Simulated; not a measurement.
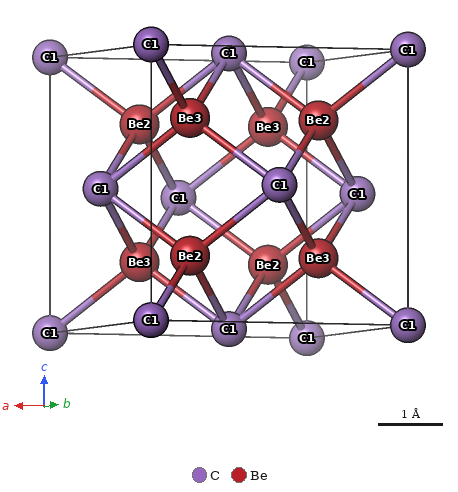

The input geometry (ball-and-stick view of the cell 4 times as large as that of the calculation, set on its symmetry axes, seen at an oblique angle; atoms are numbered from 1 in the order of the input). An atom can appear more than once, as a periodic image. Near neighbours in the periodic cell (some may lie outside the picture): C has 8 Be at 1.87 Å; Be has 4 C at 1.87 Å.

Run report: Be₂C, single-point calculation

Be₂C (Fm-3m, 3 atoms in the cell), computed with independent-particle optics of PBE bands, plane waves, PAW, no spin polarisation.

The structure was built on a prototype by a generator. The geometry comes from this level: r2SCAN. It belongs to a series of runs on one base structure; here: scissors to the HSE06 direct gap. Figures and captions count atoms from 1; the log counts them from 0 in places.

Input:
```yaml
crystal:
  lattice:
    - [0.0, 2.1604856385, 2.1604856385]
    - [2.1604856385, 0.0, 2.1604856385]
    - [2.1604856385, 2.1604856385, 0.0]
  atoms:
    - { symbol: C, position: [0.0, 0.0, 0.0] }
    - { symbol: Be, position: [0.25, 0.25, 0.25] }
    - { symbol: Be, position: [0.75, 0.75, 0.75] }
kpoints:
  mp_grid: { grid: [8, 8, 8] }
hamiltonian:
  xc: pbe
scf:
  occupations: { method: fixed }
output:
  optics:
    e_range: [0, 12]
    de: 0.05
    sigma: 0.1
    bands: { spectra_wanted_up_to: 12 }
    scissors: 0.996
  write_density: true
  write_potential: true
  elf: true
  volumetric_format: npy
```

Command:
```bash
dft run input.yaml --threads 4 --pin off --max-ram 3686MiB --backend cpu --events-out ev --progress --plain --runs-dir out
```

Log:
```
Engine: dft, aarch64-unknown-linux-gnu
Pseudopotentials: kind: paw
Pseudopotential: C, paw, valence charge 4, recommended cutoff 420 eV (normal), C.paw
Pseudopotential: Be, paw, valence charge 2, recommended cutoff 420 eV (normal), Be.paw
Functional definition: PBE
  parameter kappa = 0.804
  parameter beta = 0.06672455060314922
  exchange = pbe_x(kappa = kappa, mu = beta*pi^2/3)
  correlation = pbe_c(beta = beta)
Crystal: 3 atoms, lattice volume = 20.169 Å³
Basis set: ecut = 420 eV, 411 PW (Γ)
Bands: 8, of which v1, the nominal top of the filled ones, is band 4 counted from 1 (3 counted from 0)
Symmetry: 48 space group operations
Space group: Fm-3m (ITA 225), of the structure as read, at distance tolerance 2.7e-5 Å
k-points: 29 of 512
Non-local potential: C, projectors of the file, l = 0: 2, l = 1: 2, l = 2: 1
Non-local potential: Be, projectors of the file, l = 0: 2, l = 1: 2, l = 2: 1
PAW form: soft (Blöchl's): semilocal exchange-correlation on the pseudo side does not see the compensation charge
PAW one-centre angular grid: C, 110 points (default); XC on 64 Gauss nodes
PAW one-centre angular grid: Be, 110 points (default); XC on 64 Gauss nodes
Initial density: superposition of atomic densities (neutral atoms: chi_scale 0, normalization atom), corrected by the library's trained network
Initial wavefunctions: pseudopotential atomic-orbital guess
Functional: x = pbe(κ = 0.804, μ = 0.2195149727645171), c = pbe(β = 0.06672455060314922)
SCF iter   1: F=—  HF=-437.171230 eV  |F-HF|=—  |Δ(HF+E_count)|=         —  Δρ=6.53e-4  dr2=1.57e-5  ethr=1.77e-3  ⟨swp⟩=4.1  Hψ=1531  notcnv=0  defer=31
preconditioner: auto → none  [insulator: Δε(μ)=1.172 eV  Ē_g=13.970 eV  n_scr=0 (ndim 8)  ℏωp=23.4 eV  f_vac=0.000  ε∞_Penn≈3.8]
SCF iter   2: F=—  HF=-437.171481 eV  |F-HF|=—  |Δ(HF+E_count)|=   2.51e-4  Δρ=3.33e-4  dr2=4.61e-6  ethr=1.96e-7  ⟨swp⟩=2.2  Hψ=630  notcnv=0  defer=53
SCF iter   3: F=—  HF=-437.171493 eV  |F-HF|=—  |Δ(HF+E_count)|=   1.20e-5  Δρ=1.44e-4  dr2=4.54e-6  ethr=5.77e-8  ⟨swp⟩=2.0  Hψ=348  notcnv=0  defer=19
SCF iter   4: F=—  HF=-437.171492 eV  |F-HF|=—  |Δ(HF+E_count)|=   1.47e-6  Δρ=2.96e-5  dr2=1.78e-7  ethr=5.67e-8  ⟨swp⟩=2.3  Hψ=325  notcnv=0
SCF iter   5: F=—  HF=-437.171492 eV  |F-HF|=—  |Δ(HF+E_count)|=   4.49e-7  Δρ=4.30e-6  dr2=3.35e-9  ethr=2.23e-9  ⟨swp⟩=2.2  Hψ=326  notcnv=0
SCF iter   6: F=—  HF=-437.171492 eV  |F-HF|=—  |Δ(HF+E_count)|=  1.95e-10  Δρ=6.69e-7  dr2=8.14e-11  ethr=4.18e-11  ⟨swp⟩=2.5  Hψ=337  notcnv=0
SCF iter   7: F=-437.171492 eV  HF=-437.171492 eV  |F-HF|=2.44e-12  |Δ(HF+E_count)|=  1.27e-11  Δρ=1.46e-7  dr2=3.92e-12  ethr=1.00e-12  ⟨swp⟩=2.7  Hψ=728  notcnv=0
SCF 1 converged in 7 iterations: F = -437.171492 eV  dr2 = 3.92e-12
  greatest PAW one-centre occupation: 0.622 electrons in one spin orbital (limit 2), on the C atom at site 0 (counted from 0), in its partial waves of l = 0
NSCF: frozen V_eff on 29 k-points
Optics k sum: 0 of 29 k-points
Optics k sum: 2 of 29 k-points
Optics k sum: 3 of 29 k-points
Optics k sum: 5 of 29 k-points
Optics k sum: 6 of 29 k-points
Optics k sum: 8 of 29 k-points
Optics k sum: 9 of 29 k-points
Optics k sum: 11 of 29 k-points
Optics k sum: 12 of 29 k-points
Optics k sum: 14 of 29 k-points
Optics k sum: 15 of 29 k-points
Optics k sum: 16 of 29 k-points
Optics k sum: 18 of 29 k-points
Optics k sum: 19 of 29 k-points
Optics k sum: 21 of 29 k-points
Optics k sum: 22 of 29 k-points
Optics k sum: 24 of 29 k-points
Optics k sum: 25 of 29 k-points
Optics k sum: 27 of 29 k-points
Optics k sum: 28 of 29 k-points
Optics k sum: 29 of 29 k-points
Optics k sum: 0 of 29 k-points
Optics k sum: 2 of 29 k-points
Optics k sum: 3 of 29 k-points
Optics k sum: 5 of 29 k-points
Optics k sum: 6 of 29 k-points
Optics k sum: 8 of 29 k-points
Optics k sum: 9 of 29 k-points
Optics k sum: 11 of 29 k-points
Optics k sum: 12 of 29 k-points
Optics k sum: 14 of 29 k-points
Optics k sum: 15 of 29 k-points
Optics k sum: 16 of 29 k-points
Optics k sum: 18 of 29 k-points
Optics k sum: 19 of 29 k-points
Optics k sum: 21 of 29 k-points
Optics k sum: 22 of 29 k-points
Optics k sum: 24 of 29 k-points
Optics k sum: 25 of 29 k-points
Optics k sum: 27 of 29 k-points
Optics k sum: 28 of 29 k-points
Optics k sum: 29 of 29 k-points
output.optics: what the bands over the 12 summed would add to eps1, eps2 and the energy-loss function is held between a lower and an upper bound (5 Lanczos steps). eps1, eps2 and their loss function (loss_summed_bands) are given on every row as the summed bands alone make them. Along an axis, on a row where the two bounds hold the loss function to about 1 % of the greater of itself and 0.5 % of |1/eps|, its cell (loss_completed) is given, with the completed eps1 and eps2 that it is formed of (a cell that is left empty reads nan in the table and null in the record). The two bounds hold it so along every axis on all 241 rows up to 12.000 eV. The run works to bound the rows up to 12.000 eV and no higher ones: a peak of the loss function over that energy may be left empty with no warning. To have the run work for it, set output.optics.bands.spectra_wanted_up_to to a higher energy. perfect_screening_sum, loss_f_sum_n_eff and, beside carriers, perfect_screening_limit are those of loss_summed_bands: over the bounded function the two sums would run over rows that are not all bounded, and lack what the bands left out lay past the top of the energy grid. Bounded is said of the bands left out alone, which are those that the basis at basis.ecutwfc holds: it says nothing of that cutoff, of the k-point mesh, of what the sum inside its cells errs by (eps2_relative_error), of the factors of all_electron_strengths, nor of how far the SCF is converged. The bands left out are taken at the k-points, and what their mean over the points' cells stands off that by is in neither bound: the run's estimate of it, which the test of a row counts in, is 0.04 % of |eps| at the most among the values given; where the mean stood off by over 0.5 % the points' spread read 0.1 to 3 times that
SCF converged after 7 iterations
Free energy (F): -437.171492 eV
Harris-Foulkes:  -437.171492 eV  (|F-HF|=2.44e-12)
Internal energy: -437.171492 eV  (E = F + TS)
E sigma→0 (E₀):  -437.171492 eV
Fermi energy:    9.651566 eV
--- Per-component energies (eV) ---
  E_band       = 25.574272
  E_kinetic    = 135.609073
  E_local      = -87.087638  (includes V_loc(G=0)·N_el)
  E_nonlocal   = 35.347108
  E_hartree    = 27.393077
  E_xc         = -89.397982
  E_vxc        = -103.569610  (∫ρ·V_xc dr)
  E_paw        = -218.400991  (= ΣΔE_a)
  E_vpaw       = -9.510837  (= ΣTr[D̂ρ^β])
  E_aug_tail   = 0.000007  (compensation charges beyond the density's cutoff)
  E_ewald      = -240.634145
  E_smearing   = -0.000000  (= −TS)
  E_closure    = 0.000000  (closes the sum)
  Σ components = -437.171492   (vs F -437.171492, Δ=0.00e0)
--- Band table (eV; the first three rows and the last of 29) ---
  k-point 0: bands = ["-5.4214", "9.6516", "9.6516", "9.6516", "13.7985", "13.7985", "13.7985", "16.4617"]
  k-point 1: bands = ["-5.1719", "7.7682", "9.2069", "9.2069", "14.4437", "14.4437", "14.9050", "17.0499"]
  k-point 2: bands = ["-4.4408", "4.8075", "8.4809", "8.4809", "15.1584", "15.1584", "15.8710", "18.3150"]
  k-point 28: bands = ["-1.4689", "3.3667", "3.7293", "3.7293", "15.3891", "17.8327", "19.2276", "19.2276"]
```

File rho_z.tsv:
```
# z_ang	rho[e/angstrom^3]
# format = dft-planar-average/11
# lattice	0.000000000	2.160485638	2.160485638
# lattice	2.160485638	0.000000000	2.160485638
# lattice	2.160485638	2.160485638	0.000000000
# sites	3
# site	6	0.000000000	0.000000000	0.000000000
# site	4	1.080242819	1.080242819	1.080242819
# site	4	3.240728458	3.240728458	3.240728458
0.000000	6.146313e-1
0.127308	6.062561e-1
0.254616	5.810174e-1
0.381924	5.398319e-1
0.509231	4.865865e-1
0.636539	4.279911e-1
0.763847	3.713564e-1
0.891155	3.223324e-1
1.018463	2.838097e-1
1.145771	2.560446e-1
1.273078	2.377535e-1
1.400386	2.274351e-1
1.527694	2.241039e-1
1.655002	2.274351e-1
1.782310	2.377535e-1
1.909618	2.560446e-1
2.036925	2.838097e-1
2.164233	3.223324e-1
2.291541	3.713564e-1
2.418849	4.279911e-1
2.546157	4.865865e-1
2.673465	5.398319e-1
2.800772	5.810174e-1
2.928080	6.062561e-1
```

File v_z.tsv:
```
# z_ang	v_es[eV]	v_tot[eV]
# format = dft-planar-average/11
# xc	pbe
# density_cutoff_ev	1680
# datasets	C=:simpson_from_first_knot:soft	Be=:simpson_from_first_knot:soft
# lattice	0.000000000	2.160485638	2.160485638
# lattice	2.160485638	0.000000000	2.160485638
# lattice	2.160485638	2.160485638	0.000000000
# sites	3
# site	6	0.000000000	0.000000000	0.000000000
# site	4	1.080242819	1.080242819	1.080242819
# site	4	3.240728458	3.240728458	3.240728458
0.000000	-3.199859e0	-1.626456e1
0.127308	-3.083573e0	-1.610069e1
0.254616	-2.684231e0	-1.559736e1
0.381924	-1.948199e0	-1.472515e1
0.509231	-9.601266e-1	-1.351899e1
0.636539	1.410741e-1	-1.208150e1
0.763847	1.208774e0	-1.057121e1
0.891155	2.167748e0	-9.100849e0
1.018463	3.109026e0	-7.630193e0
1.145771	4.066476e0	-6.185733e0
1.273078	4.974342e0	-4.928759e0
1.400386	5.704393e0	-4.050850e0
1.527694	5.994269e0	-3.737812e0
1.655002	5.704393e0	-4.050850e0
1.782310	4.974342e0	-4.928759e0
1.909618	4.066476e0	-6.185733e0
2.036925	3.109026e0	-7.630193e0
2.164233	2.167748e0	-9.100849e0
2.291541	1.208774e0	-1.057121e1
2.418849	1.410741e-1	-1.208150e1
2.546157	-9.601266e-1	-1.351899e1
2.673465	-1.948199e0	-1.472515e1
2.800772	-2.684231e0	-1.559736e1
2.928080	-3.083573e0	-1.610069e1
```

File optics_head.txt:
```
# E[eV]	eps2_xx	eps2_yy	eps2_zz	eps2_xy	eps2_xz	eps2_yz	eps1_xx	eps1_yy	eps1_zz	eps1_xy	eps1_xz	eps1_yz	loss_summed_bands_xx	loss_summed_bands_yy	loss_summed_bands_zz	eps1_completed_xx	eps1_completed_yy	eps1_completed_zz	eps2_completed_xx	eps2_completed_yy	eps2_completed_zz	loss_completed_xx	loss_co
# format = dft-optics/6
# eps_inf(xx yy zz) = 6.520301 6.520301 6.520301
# eps_inf_bands = all
# eps_inf_summed_bands(xx yy zz) = 6.461302 6.461302 6.461302
# eps_inf_completed(xx yy zz) = 6.520301 6.520301 6.520301
# k_sum = mesh_cells
# eps2_relative_error = 0.0023
# eps_inf_relative_error = 0.0051
# f_sum_n_eff(xx yy zz) = 6.693181 6.693181 6.693181 of n_electrons = 8.000000
# f_sum_n_eff_momentum_only(xx yy zz) = 7.342997 7.342997 7.342997
# loss_f_sum_n_eff(xx yy zz) = 7.430777 7.430777 7.430777
# perfect_screening_sum(xx yy zz) = 0.845232 0.845232 0.845232
# perfect_screening_sum_on_rows(xx yy zz) = 0.845233 0.845233 0.845233
# the maxima of the summed bands' own loss function (the loss_summed_bands columns) are measured between the rows too: peak_sampling_summed_bands says what part of their heights the rows count for, and missed_extrema_summed_bands lists those of which they count for under four fifths, the half width
# peak_sampling_summed_bands_xx(least_part_sampled least_sampled_at_ev n_extrema n_missed) = 9.997241e-1 8.163033059897648 5 0
# peak_sampling_summed_bands_yy(least_part_sampled least_sampled_at_ev n_extrema n_missed) = 9.997241e-1 8.163033059897636 5 0
# peak_sampling_summed_bands_zz(least_part_sampled least_sampled_at_ev n_extrema n_missed) = 9.997241e-1 8.163033059897646 5 0
# peak_sampling_completed and missed_extrema_completed say the same of the loss function that is bounded in the bands left out (the loss_completed columns), of its maxima between two points that are bounded alone
# peak_sampling_completed_xx(least_part_sampled least_sampled_at_ev n_extrema n_missed) = 9.996642e-1 8.164390293040537 5 0
# peak_sampling_completed_yy(least_part_sampled least_sampled_at_ev n_extrema n_missed) = 9.996642e-1 8.164390293040533 5 0
# peak_sampling_completed_zz(least_part_sampled least_sampled_at_ev n_extrema n_missed) = 9.996642e-1 8.164390293040528 5 0
# n_bands = 12
# n_bands_set_by = photon_energy
# the loss_summed_bands columns' heights are not shown to be converged in n_bands (drawn for output.optics.bands)
# valid_up_to_ev = 17.407705
# least_direct_gap_ev = 4.146908e0 at k(fractional) = 0.000000 0.000000 0.000000, k_point = 0, channel = 0, bands = 3 4 (counted from 0)
# evaluated_top_ev = 36.050000
# all_electron_strengths = true
# band_completion = completed
# the eps1, eps2 and loss_summed_bands columns, and eps_inf_summed_bands or eps1_interband_at_0, are the summed bands' own on every row. eps_inf is eps_inf_completed where that is given along all three axes. loss_summed_bands is the loss function of that eps1 and eps2 (beside carriers the total's).
# response = whole
# tolerance = 0.01
# method = lanczos_chains
# lanczos_steps = 5
# chains_run = together
# ended_by = wanted_rows_settled
# boundable_up_to_ev = 17.407701
# wanted_up_to_ev = 12.000000
# the run works to bound the rows up to wanted_up_to_ev and no higher ones, so that a peak of the completed columns over that energy may read nan with no warning: a higher spectra_wanted_up_to under output.optics.bands (a deck at auto types it in the place of auto) has the run work for it too
# change_inside_cells = 0.0004 (estimated)
# the bands left out are taken at the k-points, and what their mean over the points' cells stands off that by is in neither bound: this much, as a part of |eps| at the most among the values given, which the test of a row counts in (under method = linear_solves it holds an estimate of how far a sum a
# bound_at_0(xx yy zz) = bounded bounded bounded
# rows_by_bound_xx(bounded bounds_too_wide limited_by_band_error limited_by_mesh_spread above_boundable_range not_finite) = 241 0 0 0 0 0
# rows_by_bound_yy(bounded bounds_too_wide limited_by_band_error limited_by_mesh_spread above_boundable_range not_finite) = 241 0 0 0 0 0
# rows_by_bound_zz(bounded bounds_too_wide limited_by_band_error limited_by_mesh_spread above_boundable_range not_finite) = 241 0 0 0 0 0
# bounded_ranges_ev_xx = 0.000000-12.000000
# bounded_ranges_ev_yy = 0.000000-12.000000
# bounded_ranges_ev_zz = 0.000000-12.000000
```

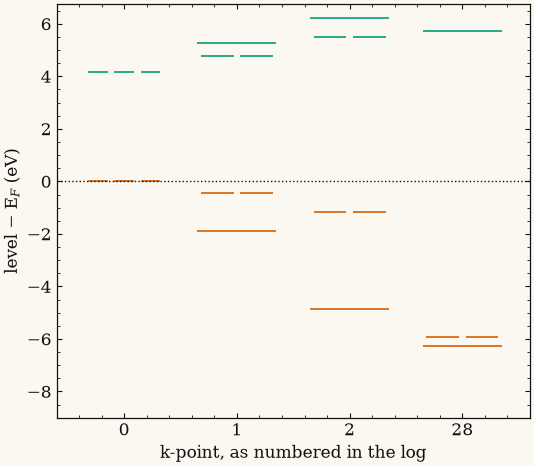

Kohn–Sham levels near the Fermi level (dotted) at the few k-points that the log prints; levels within 0.02 eV of each other stand side by side. Among these points the highest filled and lowest empty levels are 4.15 eV apart; the gap on the full mesh, 1.17 eV, has an edge at a point that isn't printed.

Summary:

| quantity | value |
| --- | --- |
| outcome | converged |
| space group (tolerance 0.01 Å) | Fm-3m (225) |
| electrons treated | 8 |
| free energy | −437.1715 eV |
| Fermi energy | 9.652 eV |
| gap on the k-point mesh | 1.17 eV |
| hardware | 4 threads of Arm Neoverse V2, 24 GiB of memory available, shared host |
| wall time | 1.3 s (CPU time 4.1 s) |
| peak memory | 0.38 GiB |
